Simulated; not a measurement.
**Run report: InGaN2, GW calculation**

- system: InGaN2 (4 atoms in the cell)
- method: G0W0 on r2SCAN, plane waves, PAW, no spin polarisation

The structure was built on a prototype by a generator; it need not be a known phase. The geometry comes from this level: r2SCAN. It belongs to a series of runs on one base structure; here: bands and screening cutoff. Figures and captions count atoms from 1; the log counts them from 0 in places.

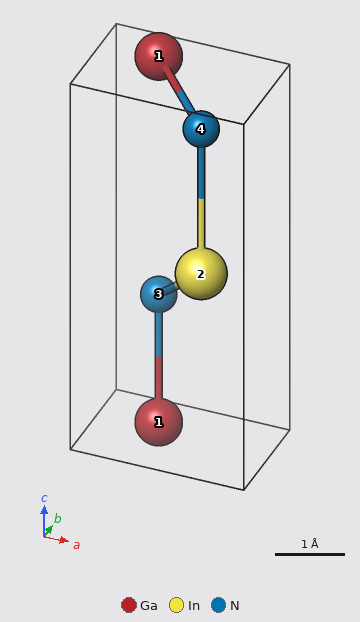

Figure 1. The structure (ball-and-stick view of the cell of the calculation, seen slightly off an axis; atoms are numbered from 1 in the order of the input). An atom can appear more than once, as a periodic image. Near neighbours in the periodic cell (some may lie outside the picture): Ga has 4 N at 1.92 to 2.03 Å; In has 4 N at 2.10 to 2.18 Å; N has 1 Ga at 1.92 Å and 3 In at 2.10 Å; N has 3 Ga at 2.03 Å and 1 In at 2.18 Å.

Results in brief

```csv
quantity,value
outcome,converged
space group (tolerance 0.01 Å),P3m1 (156)
electrons treated,36
free energy,−10172.8770 eV
Fermi energy,9.495 eV
gap on the k-point mesh,0.67 eV
quasiparticle gap on the mesh,1.15 eV
hardware,"1 × NVIDIA H100 80GB HBM3, 2 threads of AMD EPYC (Zen 3), 396 GiB of memory available, shared host"
wall time,61 s (CPU time 1.8 min)
peak memory,3 GiB
```

Remarks

The GW levels are not extrapolated in basis or mesh.

Input file
```yaml
crystal:
  lattice:
    - [3.3593858867, 0.0, 0.0]
    - [-1.6796929434, 2.909313519, 0.0]
    - [0.0, 0.0, 5.5048038493]
  atoms:
    - { symbol: Ga, position: [0.3333333333, 0.6666666667, 0.0024208226] }
    - { symbol: In, position: [0.6666666667, 0.3333333333, 0.5002698727] }
    - { symbol: "N", position: [0.3333333333, 0.6666666667, 0.351695419] }
    - { symbol: "N", position: [0.6666666667, 0.3333333333, 0.8956138857] }
kpoints:
  mp_grid: { grid: [6, 6, 4] }
hamiltonian:
  xc: r2scan
scf:
  occupations: { method: fixed }
gw:
  n_empty_bands: 572
  ecut_chi: 260
  qp_bands: [v2, c2]
  qp_kpoints: band_edges
  screening: { model: contour_deformation }
```

Output
```
Engine: dft, x86_64-unknown-linux-gnu
Pseudopotentials: kind: paw
Pseudopotential: Ga, paw, valence charge 13, recommended cutoff 500 eV (meta_gga), Ga.paw
Pseudopotential: In, paw, valence charge 13, recommended cutoff 500 eV (meta_gga), In.paw
Pseudopotential: N, paw, valence charge 5, recommended cutoff 500 eV (meta_gga), N.paw
Functional definition: r2SCAN
  parameter k0 = 0.174
  parameter k1 = 0.065
  parameter a1 = 4.9479
  exchange = r2scan_x(k0 = k0, k1 = k1, a1 = a1)
  correlation = r2scan_c
Crystal: 4 atoms, lattice volume = 53.801 Å³
Basis set: ecut = 500 eV, 1365 PW (Γ), exchange–correlation on 100×100×180 points (64 copies of the dense FFT grid, shifted against one another)
Bands: 22, of which v1, the nominal top of the filled ones, is band 18 counted from 1 (17 counted from 0)
Symmetry: 6 space group operations
Space group: P3m1 (ITA 156), of the structure as read, at distance tolerance 3.8e-5 Å
k-points: 24 of 144 (time reversal used)
Non-local potential: Ga, projectors of the file, l = 0: 2, l = 1: 2, l = 2: 3, l = 3: 1
Non-local potential: In, projectors of the file, l = 0: 2, l = 1: 2, l = 2: 2, l = 3: 2
Non-local potential: N, projectors of the file, l = 0: 2, l = 1: 2, l = 2: 1
PAW form: soft (Blöchl's): semilocal exchange-correlation on the pseudo side does not see the compensation charge
PAW frozen core: Ga, regenerated for the run's functional (the file was generated under x = pbe(κ = 0.804, μ = 0.2195149727645171), c = pbe(β = 0.06672455060314922))
PAW frozen core: In, regenerated for the run's functional (the file was generated under x = pbe(κ = 0.804, μ = 0.2195149727645171), c = pbe(β = 0.06672455060314922))
PAW frozen core: N, regenerated for the run's functional (the file was generated under x = pbe(κ = 0.804, μ = 0.2195149727645171), c = pbe(β = 0.06672455060314922))
PAW one-centre angular grid: Ga, 590 points (default); XC on 160 Gauss nodes
PAW one-centre angular grid: In, 590 points (default); XC on 289 of its mesh's 2783 points in the sphere
PAW one-centre angular grid: N, 302 points (default); XC on 160 Gauss nodes
Initial density: superposition of atomic densities (neutral atoms: chi_scale 0, normalization atom), corrected by the library's trained network
Initial wavefunctions: pseudopotential atomic-orbital guess
Functional: x = r2scan, c = r2scan; τ floored in thin density (d = 2e-4 eV/Å³)
SCF iter   1: F=—  HF=-10172.824428 eV  |F-HF|=—  |Δ(HF+E_count)|=         —  Δρ=1.09e-2  dr2=2.97e-2  dr2_τ=1.64e-1  ethr=1.77e-3  ⟨swp⟩=5.0  Hψ=2030  notcnv=0  defer=47
preconditioner: auto → Resta (q_TF=auto, 2.552 Å⁻¹)  ε∞=4.4  [insulator: Δε(μ)=0.671 eV  Ē_g=16.533 eV  n_scr=22 (ndim 8)  ℏωp=30.4 eV  f_vac=0.010  ε∞_Penn≈4.4]
SCF iter   2: F=—  HF=-10172.877503 eV  |F-HF|=—  |Δ(HF+E_count)|=   5.31e-2  Δρ=5.38e-3  dr2=9.89e-3  dr2_τ=3.57e-4  ethr=8.26e-5  ⟨swp⟩=2.9  Hψ=1239  notcnv=0  defer=47
SCF iter   3: F=—  HF=-10172.876863 eV  |F-HF|=—  |Δ(HF+E_count)|=   6.41e-4  Δρ=2.88e-3  dr2=1.99e-3  dr2_τ=1.23e-4  ethr=2.75e-5  ⟨swp⟩=3.0  Hψ=980  notcnv=0  defer=48
SCF iter   4: F=—  HF=-10172.876926 eV  |F-HF|=—  |Δ(HF+E_count)|=   6.29e-5  Δρ=3.20e-4  dr2=4.17e-5  dr2_τ=8.00e-6  ethr=5.51e-6  ⟨swp⟩=3.0  Hψ=1009  notcnv=0  defer=48
SCF iter   5: F=—  HF=-10172.876953 eV  |F-HF|=—  |Δ(HF+E_count)|=   2.73e-5  Δρ=1.04e-4  dr2=3.97e-6  dr2_τ=2.97e-7  ethr=1.16e-7  ⟨swp⟩=2.2  Hψ=724  notcnv=0  defer=20
SCF iter   6: F=—  HF=-10172.876957 eV  |F-HF|=—  |Δ(HF+E_count)|=   3.69e-6  Δρ=3.04e-5  dr2=5.21e-7  dr2_τ=6.38e-8  ethr=1.10e-8  ⟨swp⟩=2.0  Hψ=943  notcnv=0  defer=34
SCF iter   7: F=-10172.876957 eV  HF=-10172.876957 eV  |F-HF|=9.39e-9  |Δ(HF+E_count)|=   9.09e-8  Δρ=1.11e-5  dr2=5.83e-8  dr2_τ=7.19e-9  ethr=2.78e-10  ⟨swp⟩=6.0  Hψ=2283  notcnv=0
SCF 1 converged in 7 iterations: F = -10172.876957 eV  dr2 = 5.83e-8
  greatest PAW one-centre occupation: 0.995 electrons in one spin orbital (limit 2), on the Ga atom at site 0 (counted from 0), in its partial waves of l = 2
NSCF: frozen V_eff on 24 k-points, pencils in batches of 32, up to order 88
the band table was solved once the SCF had ended and its energy, with any forces and stress, was formed, with the checks that follow a solve (2531 applications of the Hamiltonian). They found nothing against the state; the energy, forces and stress were not computed again (output.eigenvalues in the input reference)
NSCF: frozen V_eff on 24 k-points
G₀W₀ screening: q 1/24
G₀W₀ screening: q 1/24 (q-point 16)
G₀W₀ screening: q 3/24 (q-point 18)
G₀W₀ screening: q 3/24 (q-point 19)
G₀W₀ screening: q 5/24 (q-point 20)
G₀W₀ screening: q 5/24 (q-point 21)
G₀W₀ screening: q 7/24 (q-point 4)
G₀W₀ screening: q 7/24 (q-point 5)
G₀W₀ screening: q 9/24 (q-point 6)
G₀W₀ screening: q 9/24 (q-point 7)
G₀W₀ screening: q 11/24 (q-point 8)
G₀W₀ screening: q 11/24 (q-point 9)
G₀W₀ screening: q 13/24 (q-point 10)
G₀W₀ screening: q 13/24 (q-point 11)
G₀W₀ screening: q 15/24 (q-point 13)
G₀W₀ screening: q 15/24
G₀W₀ screening: q 17/24
G₀W₀ screening: q 17/24 (q-point 23)
G₀W₀ screening: q 19/24 (q-point 12)
G₀W₀ screening: q 19/24 (q-point 14)
G₀W₀ screening: q 21/24 (q-point 2)
G₀W₀ screening: q 21/24 (q-point 22)
G₀W₀ screening: q 23/24 (q-point 24)
G₀W₀ screening: q 23/24 (q-point 3)
G₀W₀ self-energy: k 1/16
G₀W₀ self-energy: k 2/16
G₀W₀ self-energy: k 3/16
G₀W₀ self-energy: k 4/16
G₀W₀ self-energy: k 5/16
G₀W₀ self-energy: k 6/16
G₀W₀ self-energy: k 7/16
G₀W₀ self-energy: k 8/16
G₀W₀ self-energy: k 9/16
G₀W₀ self-energy: k 10/16
G₀W₀ self-energy: k 11/16
G₀W₀ self-energy: k 12/16
G₀W₀ self-energy: k 13/16
G₀W₀ self-energy: k 14/16
G₀W₀ self-energy: k 15/16
G₀W₀ self-energy: k 16/16
SCF converged after 7 iterations
Free energy (F): -10172.876957 eV
Harris-Foulkes:  -10172.876957 eV  (|F-HF|=9.39e-9)
Internal energy: -10172.876957 eV  (E = F + TS)
E sigma→0 (E₀):  -10172.876957 eV
Fermi energy:    9.494623 eV
--- Per-component energies (eV) ---
  E_band       = -29.018427
  E_kinetic    = 620.622840
  E_local      = -3262.692766  (includes V_loc(G=0)·N_el)
  E_nonlocal   = 892.040990
  E_hartree    = 1412.305095
  E_xc         = -380.746227
  E_vxc        = -332.526839  (∫ρ·V_xc dr)
  E_paw        = -6454.534645  (= ΣΔE_a)
  E_vpaw       = -790.917706  (= ΣTr[D̂ρ^β])
  E_aug_tail   = -0.000001  (compensation charges beyond the density's cutoff)
  E_vtau       = 19.842996  (kinetic-family band-sum trace: ∫τ·v_τ [+ j·A + Jᵃ·Aᵃ] dr)
  E_ewald      = -3000.125591
  E_core_change = 0.253347  (= ΣΔE_core)
  E_smearing   = -0.000000  (= −TS)
  E_closure    = 0.000000  (closes the sum)
  Σ components = -10172.876957   (vs F -10172.876957, Δ=0.00e0)
--- Band table (eV; the first three rows and the last of 24) ---
  k-point 0: bands = ["-6.6464", "-6.2550", "-4.6413", "-4.6413", "-4.6150", "-4.4833", "-4.4833", "-4.3638", "-4.3638", "-3.9672", "-3.9672", "-2.7736", "2.8228", "8.2540", "8.2540", "9.1818", "9.4946", "9.4946", "10.1613", "13.2987", "17.6183", "19.2240"]
  k-point 1: bands = ["-6.5737", "-6.2345", "-4.6410", "-4.6410", "-4.5113", "-4.4952", "-4.4952", "-4.3506", "-4.3506", "-3.9696", "-3.9696", "-3.2603", "3.6967", "7.6555", "8.3604", "8.3604", "9.3774", "9.3774", "11.4891", "13.2810", "17.1924", "19.2343"]
  k-point 2: bands = ["-6.5005", "-6.2085", "-4.6403", "-4.6403", "-4.5064", "-4.5064", "-4.3385", "-4.3385", "-4.1993", "-3.9722", "-3.9722", "-3.9165", "5.3487", "5.8428", "8.4995", "8.4995", "9.2273", "9.2273", "12.4932", "13.1165", "16.6797", "18.7692"]
  k-point 23: bands = ["-6.4422", "-5.9753", "-4.5505", "-4.5426", "-4.5122", "-4.4552", "-4.2501", "-4.1457", "-4.0690", "-4.0317", "-2.7685", "-1.9234", "3.3678", "4.1257", "5.3637", "5.9486", "7.6425", "8.2143", "15.3854", "15.4563", "15.8198", "17.1569"]
--- G₀W₀: contour deformation, 8 samples at zero and on the imaginary axis and 2 off it, 144 q-points, 572 empty bands' worth ---
  eigenvalues of the whole cell's RPA ε∞ on this k-mesh (on a slab, of 1 + 4πα/V) = 9.5650, 13.9575, 13.9575; static W/v taken at q = 0 is 0.078420
  bands read: the sum over 590 bands ends inside a degenerate multiplet in 1 slot, whose members it reads at an even weight; the widest, k=2: bands 590 to 591 (counted from 1) at 1/2 each
  gw.qp_kpoints: band_edges: 16 of 24 stored k-points solved, in 1 pass; an edge of the gap read off the rows below is read off those points alone
    valence top: of the k-points left out ik 14 came nearest to being solved in a further pass, in band 18 (counted from 1, as in the quasiparticle table): it holds the edge there only if its correction is more favourable than any solved in that band by at least 0.868 eV; those differ by 0.129 eV
    conduction bottom: of the k-points left out ik 14 came nearest to being solved in a further pass, in band 19 (counted from 1, as in the quasiparticle table): it holds the edge there only if its correction is more favourable than any solved in that band by at least 2.905 eV; those differ by 0.283 eV
    ik  band        ε_KS         Σx   Σc(E_QP)       V_xc       Z   E_QP_lin       E_QP  E_QP is
     0    17      9.4946   -23.0460     2.6690   -19.9558  0.7137     9.0515     9.0736  root
     0    18      9.4946   -23.0460     2.6690   -19.9558  0.7137     9.0515     9.0736  root
     0    19     10.1613   -11.2396    -3.5390   -14.8380  0.7517    10.2209    10.2207  root
     0    20     13.2987    -9.6644    -4.6022   -14.3785  0.7532    13.4115    13.4105  root
     1    17      9.3774   -22.9355     2.7309   -19.7732  0.7131     8.9225     8.9461  root
     1    18      9.3774   -22.9355     2.7309   -19.7732  0.7131     8.9225     8.9461  root
     1    19     11.4891   -12.4083    -3.4446   -15.9642  0.7395    11.6014    11.6005  root
     1    20     13.2810    -9.8284    -4.5776   -14.5435  0.7487    13.4200    13.4184  root
     2    17      9.2273   -22.7699     2.8131   -19.5126  0.7123     8.7573     8.7831  root
     2    18      9.2273   -22.7699     2.8131   -19.5126  0.7123     8.7573     8.7831  root
     2    19     12.4932   -10.7733    -4.2251   -15.1649  0.7397    12.6622    12.6598  root
     2    20     13.1165   -10.9566    -4.3406   -15.4845  0.7369    13.3070    13.3038  root
     3    17      9.0405   -22.6165     2.6393   -19.5405  0.7132     8.5793     8.6038  root
     3    18      9.2736   -22.8918     2.7446   -19.7108  0.7129     8.8127     8.8372  root
     3    19     11.8000   -12.1808    -3.5390   -15.8513  0.7385    11.9328    11.9315  root
     3    20     14.4476    -9.9835    -4.8423   -15.0099  0.7407    14.6346    14.6316  root
     4    17      8.8106   -22.3625     2.7670   -19.1370  0.7120     8.3236     8.3522  root
     4    18      9.1064   -22.7161     2.8127   -19.4556  0.7120     8.6321     8.6586  root
     4    19     12.4730   -11.8474    -3.8750   -15.8969  0.7339    12.6501    12.6475  root
     4    20     14.3421   -10.1132    -4.8382   -15.1520  0.7370    14.5463    14.5426  root
     5    17      8.2475   -21.6937     2.9722   -18.2204  0.7075     7.7079     7.7464  root
     5    18      8.9030   -22.5084     2.9039   -19.1402  0.7109     8.4089     8.4387  root
     5    19     13.1972   -10.8641    -4.3469   -15.4254  0.7294    13.4158    13.4115  root
     5    20     14.0394   -10.8447    -4.6348   -15.6870  0.7318    14.2508    14.2469  root
     6    17      8.6857   -22.2429     2.7929   -18.9877  0.7112     8.1941     8.2234  root
     6    18      9.1215   -22.7507     2.8040   -19.4979  0.7122     8.6460     8.6727  root
     6    19     12.2892   -11.5527    -3.8534   -15.5663  0.7371    12.4515    12.4494  root
     6    20     14.4020   -10.1815    -4.8258   -15.2077  0.7355    14.6061    14.6024  root
     7    17      8.1900   -21.6772     2.8598   -18.3304  0.7093     7.6683     7.7030  root
     7    18      8.8066   -22.4873     2.8855   -19.1392  0.7110     8.3146     8.3440  root
     7    19     13.3386   -10.3809    -4.3925   -14.9461  0.7370    13.5137    13.5111  root
     7    20     14.9853    -8.8136    -4.7892   -13.7052  0.7492    15.0885    15.0877  root
     8    17      8.3220   -21.9370     2.8903   -18.5718  0.7089     7.8153     7.8470  root
     8    18      8.5770   -22.2496     2.9581   -18.8166  0.7093     8.0701     8.1020  root
     8    19     13.4705    -9.5095    -4.4520   -14.0845  0.7440    13.5946    13.5934  root
     8    20     14.7762    -9.2359    -4.7398   -14.0927  0.7395    14.8944    14.8933  root
     9    17      7.6880   -20.9871     3.0294   -17.4555  0.7038     7.1469     7.1857  root
     9    18      8.2712   -21.9371     3.0762   -18.3680  0.7069     7.7422     7.7784  root
     9    19     13.3114    -9.5225    -4.3713   -14.0020  0.7458    13.4205    13.4196  root
     9    20     14.3234    -8.6321    -4.5252   -13.2058  0.7505    14.3720    14.3718  root
    10    17      8.1990   -21.8831     2.9234   -18.4817  0.7085     7.6883     7.7209  root
    10    18      8.5886   -22.2692     2.9496   -18.8441  0.7096     8.0809     8.1129  root
    10    19     12.8552    -9.6053    -4.2748   -13.9814  0.7491    12.9571    12.9564  root
    10    20     14.9304    -8.4677    -4.7156   -13.2529  0.7475    15.0003    15.0000  root
    11    17      7.3359   -20.7337     3.0585   -17.1478  0.7034     6.7624     6.8085  root
    11    18      8.5714   -22.2513     2.9446   -18.8343  0.7097     8.0678     8.0990  root
    11    19     13.9799    -9.0649    -4.5976   -13.7809  0.7475    14.0995    14.0983  root
    11    20     14.9346    -8.9312    -4.7102   -13.6858  0.7501    14.9790    14.9789  root
    13    17      7.8359   -21.2552     2.9983   -17.7740  0.7045     7.3193     7.3530  root
    13    18      7.9641   -21.6278     3.1553   -17.9706  0.7047     7.4236     7.4621  root
    13    19     13.2510    -8.5701    -4.3825   -12.9902  0.7575    13.2888    13.2886  root
    13    20     13.7535    -8.6845    -4.3205   -12.9974  0.7576    13.7459    13.7459  root
    19    17      7.5279   -21.7095     3.0772   -18.1251  0.7063     6.9809     7.0207  root
    19    18      8.0567   -21.2846     2.9749   -17.8365  0.7057     7.5518     7.5834  root
    19    19     14.0168    -9.4537    -4.5121   -14.0662  0.7450    14.1179    14.1171  root
    19    20     14.8057    -8.7690    -4.5720   -13.3876  0.7481    14.8523    14.8521  root
    21    17      6.7565   -20.5429     3.3207   -16.7042  0.6916     6.1946     6.2384  root
    21    18      7.0637   -21.0434     3.2996   -17.1940  0.6986     6.4595     6.5139  root
    21    19     14.5325    -7.3185    -4.2505   -11.5003  0.7610    14.4642    14.4637  root
    21    20     16.3347   -10.3266    -5.4514   -16.0324  0.7058    16.5954    16.5891  root
    23    17      7.6425   -21.8173     3.0616   -18.2582  0.7072     7.1079     7.1450  root
    23    18      8.2143   -21.4807     2.9477   -18.0756  0.7059     7.7286     7.7569  root
    23    19     15.3854    -9.8043    -5.0733   -15.0432  0.7389    15.5535    15.5510  root
    23    20     15.4563    -8.1207    -4.7277   -12.8615  0.7489    15.4695    15.4695  root
```

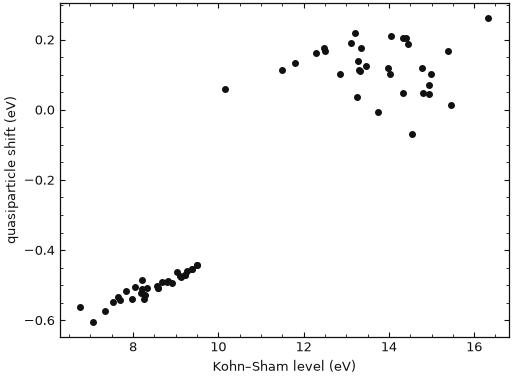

Figure 2. Quasiparticle corrections (linearised) against the Kohn–Sham levels, for the bands and k-points computed. On this mesh the gap goes from 0.67 to 1.15 eV.
